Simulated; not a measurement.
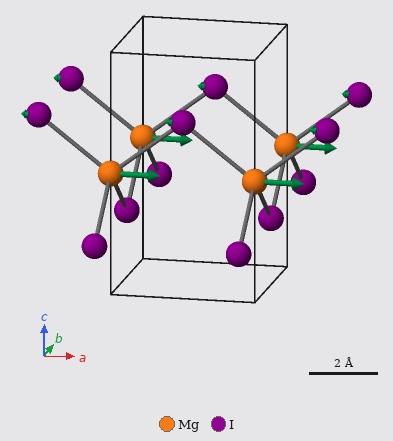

One vibrational mode of solid MgI2 (a generated structure) at the zone centre. Displacements are drawn as green arrows; their common scale and sign are arbitrary. The picture is a ball-and-stick view of the cell of the calculation, seen slightly off an axis.

Level of theory: DFT PBE, scalar-relativistic, plane waves, PAW. (plane-wave cutoff 420 eV; k-point mesh 6 × 6 × 4; occupations fixed; no spin polarisation)

Frequencies are those without the non-analytic (LO–TO) term.

Q: Give the symmetry, activity and frequency of this mode.

A: This is the E mode (doubly degenerate; one member of the set is drawn) at 207 cm⁻¹, optical level 3 of 4, counted from below, infrared- and Raman-active by symmetry. All motion is along a; it stretches the shortest I–Mg bonds (2.77 Å); the kinetic energy is shared as Mg 84 %, I 16 %. Its infrared intensity is 8.8 (D/Å)²/amu for the set.

Time and hardware: the PBE phonon run behind this took 8.2 min (wall time) on one thread of Arm Neoverse V1, with a peak memory of 1.3 GiB. The host was shared with other jobs. The program was a development build.
